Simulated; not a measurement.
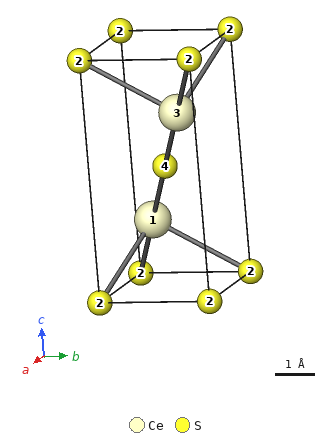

**Figure 1.** The structure as given in the input (ball-and-stick view of the reduced cell, seen slightly off an axis; atoms are numbered from 1 in the order of the input). Near neighbours in the crystal (not all of them lie inside the picture): Ce has 6 S at 2.88 Å; S has 6 Ce at 2.88 Å.

## CeS: single-point calculation (part 1 of 2)

- system: CeS (Fm-3m, 4 atoms in the cell)
- method: DFT PBE+U, scalar-relativistic, plane waves, PAW, Ueff = 5 eV on Ce atom 1 f; Ueff = 5 eV on Ce atom 3 f

The structure was built on a prototype by a generator; it need not be a known phase. The run did not end well. It belongs to a series of runs on one base structure; here: total moment locked. Figures and captions count atoms from 1; the log counts them from 0 in places.

## Input
```yaml
crystal:
  lattice:
    - [0.0, 2.88300002, 2.88300002]
    - [2.88300002, 0.0, 2.88300002]
    - [5.76600004, 5.76600004, 0.0]
  atoms:
    - { symbol: Ce, position: [0.5, 0.5, 0.25], spin: 0.9 }
    - { symbol: S, position: [0.0, 0.0, 0.0] }
    - { symbol: Ce, position: [0.5, 0.5, 0.75], spin: 0.9 }
    - { symbol: S, position: [0.0, 0.0, 0.5] }
basis:
  ecutwfc: 420
  ecutrho_ratio: 4
kpoints:
  mp_grid: { grid: [6, 6, 6] }
hamiltonian:
  xc: pbe
  hubbard:
    sites:
      - { site: 0, l: f, u_eff: 5.0, starting_ns: [{ spin: up, occupation_matrix: s0up }, { spin: down, occupation_matrix: s0down }] }
      - { site: 2, l: f, u_eff: 5.0, starting_ns: [{ spin: up, occupation_matrix: s2up }, { spin: down, occupation_matrix: s2down }] }
    occupation_matrices:
      s0up:
        matrix:
          - [0.02287, -0.01615, 0.01891, 0.01082, 0.0, 0.03077, 0.03224]
          - [-0.01615, 0.11071, -0.10626, -0.06076, 0.0, -0.1729, -0.18112]
          - [0.01891, -0.10626, 0.14449, 0.07119, 0.0, 0.20256, 0.21218]
          - [0.01082, -0.06076, 0.07119, 0.06071, 0.0, 0.11583, 0.12133]
          - [0.0, 0.0, 0.0, 0.0, 0.02, 0.0, 0.0]
          - [0.03077, -0.1729, 0.20256, 0.11583, 0.0, 0.34957, 0.34524]
          - [0.03224, -0.18112, 0.21218, 0.12133, 0.0, 0.34524, 0.38165]
      s0down:
        matrix:
          - [0.02, 0.0, 0.0, 0.0, 0.0, 0.0, 0.0]
          - [0.0, 0.02, 0.0, 0.0, 0.0, 0.0, 0.0]
          - [0.0, 0.0, 0.02, 0.0, 0.0, 0.0, 0.0]
          - [0.0, 0.0, 0.0, 0.02, 0.0, 0.0, 0.0]
          - [0.0, 0.0, 0.0, 0.0, 0.02, 0.0, 0.0]
          - [0.0, 0.0, 0.0, 0.0, 0.0, 0.02, 0.0]
          - [0.0, 0.0, 0.0, 0.0, 0.0, 0.0, 0.02]
      s2up:
        matrix:
          - [0.02287, -0.01615, 0.01891, 0.01082, 0.0, 0.03077, 0.03224]
          - [-0.01615, 0.11071, -0.10626, -0.06076, 0.0, -0.1729, -0.18112]
          - [0.01891, -0.10626, 0.14449, 0.07119, 0.0, 0.20256, 0.21218]
          - [0.01082, -0.06076, 0.07119, 0.06071, 0.0, 0.11583, 0.12133]
          - [0.0, 0.0, 0.0, 0.0, 0.02, 0.0, 0.0]
          - [0.03077, -0.1729, 0.20256, 0.11583, 0.0, 0.34957, 0.34524]
          - [0.03224, -0.18112, 0.21218, 0.12133, 0.0, 0.34524, 0.38165]
      s2down:
        matrix:
          - [0.02, 0.0, 0.0, 0.0, 0.0, 0.0, 0.0]
          - [0.0, 0.02, 0.0, 0.0, 0.0, 0.0, 0.0]
          - [0.0, 0.0, 0.02, 0.0, 0.0, 0.0, 0.0]
          - [0.0, 0.0, 0.0, 0.02, 0.0, 0.0, 0.0]
          - [0.0, 0.0, 0.0, 0.0, 0.02, 0.0, 0.0]
          - [0.0, 0.0, 0.0, 0.0, 0.0, 0.02, 0.0]
          - [0.0, 0.0, 0.0, 0.0, 0.0, 0.0, 0.02]
    ns_hold: { iters: 8 }
scf:
  occupations: { method: gaussian, width: 0.05 }
  lower_state_search: "off"
  max_iter: 150
output:
  forces: true
  stress: true
  eigenvalues: true
  populations: true
  hubbard: { sites: [{ site: 0, l: f }, { site: 2, l: f }] }
magnetization:
  spin_polarized: true
  initial_magnetization: 1.8
  spin_locking: { lock_magnetization: hard }
```

Machine: 4 threads of Arm Neoverse V2, 24 GiB of memory available, shared host.

Run as:
```bash
dft run input.yaml --threads 4 --pin off --max-ram 6144MiB --backend cpu --events-out ev --progress --plain --runs-dir out
```

## Output
```
Warning: crystal.symmetry: narrowed to the stabiliser of the occupation matrices — unitary ops 24 → 4; lowered by the specified shells (site 0, l: f), (site 2, l: f); largest admitted image defect 1.1e-16, smallest excluded 6.3e-2 — at a splitting's scale: the group the occupation matrices' own texture admits
Warning: output.stress: scf.convergence.dr2_threshold = 1e-7 eV (the SCF's general default) is looser than the 4e-10 eV advised for a printed stress (1e-10 eV for each atom of the cell: 4). What an SCF threshold leaves in a stress goes as its square root, and in the free energy as the threshold itself, and one threshold admits the most on a small cell: of the crystals measured, under no hybrid functional and no lock of the moments, on runs that ended without the residual-converged pass, on stresses that held no estimate of that error, the worst erred by over 100 MPa in a component at 1e-7 eV an atom and by under 5 at 1e-10. Set scf.convergence.dr2_threshold to 4e-10 eV or tighter. The threshold is an SCF's pass mark: one that does not reach it within its budget of iterations ends unconverged, or closes short of it on a stop that the run arms, and scf.convergence.dr2_threshold's page says what that costs each kind of run
Ce: projections on atomic orbitals take those of the free atom [Kr 4d10] 4f1 5s2 5p6 5d1 6s2, of charge +0.00 (hamiltonian.pseudopotentials.projection_atoms); the dataset's partial waves leave at most 1.4e-5 of an orbital's norm unspanned inside its sphere
S: projections on atomic orbitals take those of the free atom [Ne] 3s2 3p4, of charge +0.00 (hamiltonian.pseudopotentials.projection_atoms); the dataset's partial waves leave at most 1.6e-7 of an orbital's norm unspanned inside its sphere
band count auto-derived: 37, from the close of a first SCF at 23 (N_el = 36.0; filled up to band 19; 23 by the electrons, moments and atoms)
Engine: dft, aarch64-unknown-linux-gnu
Pseudopotentials: kind: paw
Pseudopotential: Ce, paw, valence charge 12, recommended cutoff 420 eV (normal), Ce.paw
Pseudopotential: S, paw, valence charge 6, recommended cutoff 420 eV (normal), S.paw
Functional definition: PBE
  parameter kappa = 0.804
  parameter beta = 0.06672455060314922
  exchange = pbe_x(kappa = kappa, mu = beta*pi^2/3)
  correlation = pbe_c(beta = beta)
Crystal: 4 atoms, lattice volume = 95.850 Å³
Basis set: ecut = 420 eV, 1901 PW (Γ), exchange–correlation on 60×60×120 points (8 copies of the dense FFT grid, shifted against one another)
Bands: 23, of which v1, the nominal top of the filled ones, is band 18 counted from 1 (17 counted from 0)
Symmetry: 4 space group operations
k-points: 112 of 216
Non-local potential: Ce, projectors of the file, l = 0: 3, l = 1: 2, l = 2: 2, l = 3: 3
Non-local potential: S, projectors of the file, l = 0: 2, l = 1: 2, l = 2: 2
PAW form: soft (Blöchl's): semilocal exchange-correlation on the pseudo side does not see the compensation charge
PAW one-centre angular grid: Ce, 590 points (default); XC on 64 Gauss nodes
PAW one-centre angular grid: S, 110 points (default); XC on 64 Gauss nodes
Initial density: superposition of atomic densities (chi_scale 0.1, normalization cell, long waves kept (reshape's long-wave potential 0.00 eV rms))
Starting moments: Σ|m| = 1.8 μB on 2 of 4 sites
Initial wavefunctions: pseudopotential atomic-orbital guess
Functional: x = pbe(κ = 0.804, μ = 0.2195149727645171), c = pbe(β = 0.06672455060314922)
```

Timing: the run behind this (4 atoms in its input) was stopped at its time limit after 2.7 min of wall time on 4 threads of Arm Neoverse V2. The machine was shared with other jobs. The program was a development build.
